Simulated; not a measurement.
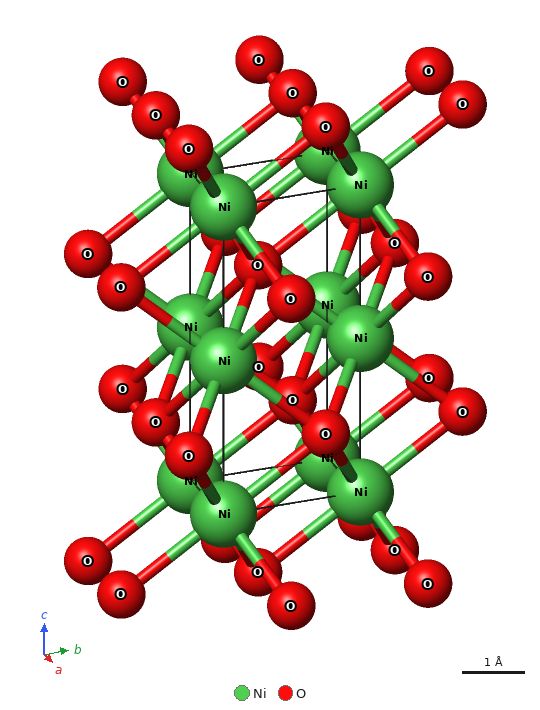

A ball-and-stick rendering, viewed slightly off an axis. Thin lines show the conventional unit cell, with boundary atoms drawn in all their periodic places. Every bond is drawn to its end, so some atoms lie outside the box.

NiO, nickel arsenide (NiAs) type, space group P6_3/mmc (No. 194), a = 2.913 Å, b = 2.913 Å, c = 5.055 Å, α = 90.00°, β = 90.00°, γ = 120.00°. It goes back to a structure type filled with these elements by a generator (whether the compound takes this form wasn't checked). Earlier steps of the study, as a rule a relaxation of our own, may have changed the cell and positions, so they can lie some per cent off the listed ones. It was run through an electronic-structure code as a DFT input.

This one geometry was computed with an electronic-structure code (DFT, plane waves, PAW) at five levels of theory: LDA, PBEsol, HSE06, r2SCAN and PBE with spin-orbit coupling.

> Which level gives the highest pressure at this volume, and what does that say about its equilibrium volume?

Highest: PBE with spin-orbit coupling (0.0 GPa), which points to the largest equilibrium volume. Lowest, with the smallest volume: LDA (-19.3 GPa). Levels within 0.5 GPa of each other can't be told apart.

> How does the band gap change with the level of theory?

LDA: a gap of 0.23 eV on the k-mesh; PBEsol: a gap of 0.52 eV on the k-mesh; PBE with spin-orbit coupling: a gap of 0.76 eV on the k-mesh; r2SCAN: a gap of 2.22 eV on the k-mesh; HSE06: a gap of 4.29 eV on the k-mesh.

> Collect the results in a table.

| level | cutoff (eV) | k-mesh of the run's cell | gap (eV) | pressure (GPa) | absolute moment (μB/atom) |
| --- | --- | --- | --- | --- | --- |
| LDA | 420 | 12×12×8 | 0.23 | -19.3 | 0.63 |
| PBEsol | 420 | 12×12×8 | 0.52 | -10.4 | 0.70 |
| HSE06 | 420 | 6×6×4 | 4.29 | -2.4 | 0.91 |
| r2SCAN | 500 | 12×12×8 | 2.22 | -4.3 | 0.85 |
| PBE with spin-orbit coupling | 420 | 12×12×8 | 0.76 | 0.0 | 0.73 |

Gaps are taken on the k-mesh, the band path or extra points of each run.

Wall-clock times with 4 atoms in the input: LDA single point, 13 s; PBEsol single point, 13 s; r2SCAN single point, 46 s; PBE single point with spin-orbit coupling, 74 s; HSE06 single point, 78 s. They ran on 2 threads of Arm Neoverse V1. Launch command: `dft run input.yaml --threads 2 --pin off --max-ram 2662MiB --backend cpu --events-out ev --progress --plain --runs-dir out`. The times give a sense of scale, and aren't a controlled comparison. The hosts were shared, and the program was a development build.
